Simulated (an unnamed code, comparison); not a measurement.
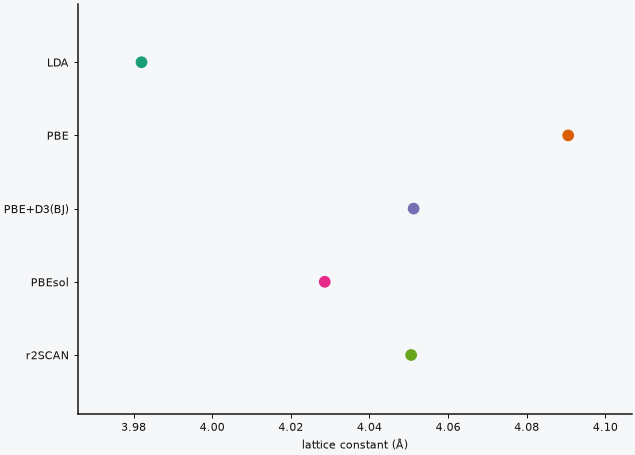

The plot gives the lattice constant a (I4/mmm, standard setting) of Sr₂ZnO₂Cu₂Se₂ (tetragonal Sr2Mn3Sb2O2 type), space group I4/mmm (No. 139) by several levels of theory; the measured value is left out.

Computed with the unnamed code: density functional and related methods for the ideal system with static nuclei, beside a published experiment.

- measurement temperature: 100 K

The measurement: single crystal X-ray diffraction; undoped single crystal.

Settings: LDA: 420 eV, k mesh 12×12×12, own relaxed cell; PBE: 420 eV, k mesh 12×12×12, own relaxed cell; PBE+D3(BJ): 420 eV, k mesh 12×12×12, own relaxed cell; PBEsol: 420 eV, k mesh 12×12×12, own relaxed cell; r2SCAN: 500 eV, k mesh 12×12×12, own relaxed cell.

Question: What does the experiment give, and which level comes nearest?

Answer: The measured value is 4.0562 ± 0.0002 Å. About equally near: PBE+D3(BJ); r2SCAN. From nearest to farthest: PBE+D3(BJ) 4.051 (−0.1 %); r2SCAN 4.051 (−0.1 %); PBEsol 4.029 (−0.7 %); PBE 4.091 (+0.8 %); LDA 3.982 (−1.8 %) (values in Å). The measurement lies within the span of the levels: LDA falls short and PBE overshoots, the usual pattern of over- and underbinding.

Note: about the measurement and the calculation: same lattice constant, measured at 100 K against static nuclei; runs made as convergence tests (coarser mesh, lower cutoff, thinner slab) are left out here.

Notes kept with the whole set of runs made for this paper; some concern runs or levels that aren't shown here:
- Warning in the output of PBE, cutoff lowered to 240 eV probe on 6×6×6, PBE, cutoff lowered to 240 eV prerelax on 8×8×8, PBE, cutoff lowered to 240 eV relax on 10×10×10, PBE, cutoff lowered to 240 eV tight on 10×10×10, PBE, cutoff lowered to 240 eV static on 10×10×10: Warning: basis.ecutwfc = 240 eV is below the records' recommended 420 eV, and the density's cutoff is lower with it unless basis.ecutrho_ratio is high enough to keep the records' density cutoff: compare with a run at a higher cutoff
- The HSE06 run 'scf' ended as timeout.
- The PBE run 'dielectric' ended as timeout.
- The PBE0 run 'scf' ended as timeout.
- The dielectric-dependent PBE0 run 'scf' ended as timeout.
- The r2SCAN run 'dielectric' ended as timeout.
- The r2SCANh run 'scf' ended as timeout.
- Levels not marked +SOC leave out spin-orbit coupling, which matters for the bands of elements this heavy.
- The levels marked 'coarse k mesh' or 'cutoff lowered' are unconverged on purpose, to show what the saving costs.
- The runs used are flagged as follows: the cutoff lies below the one recommended for the datasets (PBE, cutoff lowered to 240 eV probe on 6×6×6, PBE, cutoff lowered to 240 eV prerelax on 8×8×8, PBE, cutoff lowered to 240 eV relax on 10×10×10, PBE, cutoff lowered to 240 eV tight on 10×10×10).

Timing: 21 of the runs behind this (unnamed code; inputs of 9 atoms) needed 5 s to 8.3 min of wall time each (median 1.9 min), on 1 to 8 threads of Arm Neoverse V1 or Intel Xeon 6975P-C (Granite Rapids). Of these: LDA single point, 8.9 s on 8 threads; PBE band structure, 12 s on 8 threads; r2SCAN single point, 17 s on 8 threads; PBE+D3(BJ) cell relaxation, 6 min on 4 threads; LDA cell relaxation, 6.2 min on 4 threads; r2SCAN cell relaxation, 8.3 min on 4 threads. Launch command of the longest: `dft run input.yaml --threads 4 --pin off --max-ram 10240MiB --backend cpu --events-out ev --progress --plain --runs-dir out`. Each time covers all that its run computed. The hosts were shared, and the unnamed code was a development build.
